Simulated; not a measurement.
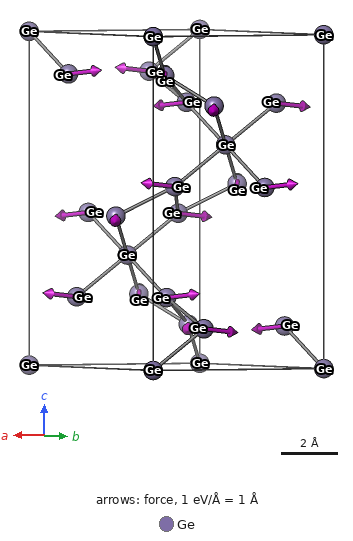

Starting geometry of a crystal of Ge (a generated structure, set up in R-3) (coarse preliminary run) with the computed forces as purple arrows. A ball-and-stick model of the conventional cell (3 times the calculation's cell), seen from a free direction. Lengths and directions refer to the drawn axes.

All numbers below come from DFT PBE, scalar-relativistic, plane waves, PAW.

Input
```yaml
crystal:
  lattice:
    - [3.1765562, 1.83398558, 4.01251547]
    - [-3.1765562, 1.83398558, 4.01251547]
    - [0.0, -3.66797116, 4.01251547]
  atoms:
    - { symbol: Ge, position: [0.4157399, 0.14013048, 0.81313237] }
    - { symbol: Ge, position: [0.81313237, 0.4157399, 0.14013048] }
    - { symbol: Ge, position: [0.14013048, 0.81313237, 0.4157399] }
    - { symbol: Ge, position: [0.5842601, 0.85986952, 0.18686763] }
    - { symbol: Ge, position: [0.18686763, 0.5842601, 0.85986952] }
    - { symbol: Ge, position: [0.85986952, 0.18686763, 0.5842601] }
    - { symbol: Ge, position: [0.0, 0.0, 0.0] }
basis:
  ecutwfc: 420
kpoints:
  mp_grid: { grid: [3, 3, 3] }
hamiltonian:
  xc: pbe
scf:
  occupations: { method: gaussian, width: 0.1 }
  lower_state_search: "off"
output:
  forces: true
  stress: true
  eigenvalues: true
relax:
  adjacent_minimum: "off"
  f_tol: 0.04
  max_steps: 70
  cell: { stress_tol: 0.4 }
```

Run as
```bash
dft run input.yaml --threads 1 --pin off --max-ram 2560MiB --backend cpu --events-out ev --progress --plain --runs-dir out
```

What follows when this structure is relaxed?

Answer. It isn't relaxed: the largest force vector, on Ge atoms, is 1.43 eV/Å. The final displacements follow the starting forces only in part (cosine between the two patterns 0.75). The energy falls by 326 meV per atom in 7 accepted moves (9 points after the start). Largest force component: 1.4 eV/Å at the start, 0.009 eV/Å at the end. The pressure goes from 18.53 to 0.21 GPa. At 2 points the geometry stayed and the basis and grid were re-selected for the new cell (energy shift of 7.9 meV per atom at most each time). The largest moves relative to the cell, 0.31 Å, are those of Ge1, Ge2, Ge3, Ge4, Ge5 and Ge6. Ge2 goes along [−1 1 0]. The volume changes by +15.6 %, with a = b 6.353 → 7.207 Å (+13.4 %), c 12.038 → 10.809 Å (−10.2 %). Near-neighbour distances that change, for instance: Ge1–Ge7 2.422 → 2.788 Å, Ge1–Ge4 2.371 → 2.577 Å, Ge1–Ge5 2.393 → 2.590 Å. Among the angles between lasting bonds that change: Ge4–Ge2–Ge5 88.4° → 110.6°, Ge5–Ge2–Ge7 91.2° → 75.0°, Ge1–Ge7–Ge2 86.5° → 99.3°. The space group stays R-3 (No. 148). Cost: 19 s on 1 thread of Intel(R) Xeon(R) Platinum 8559C (Emerald Rapids), on a shared host, peak memory 0.48 GiB.

Limits of the set-up: the k-point mesh may be coarse for a cell with partly filled bands.
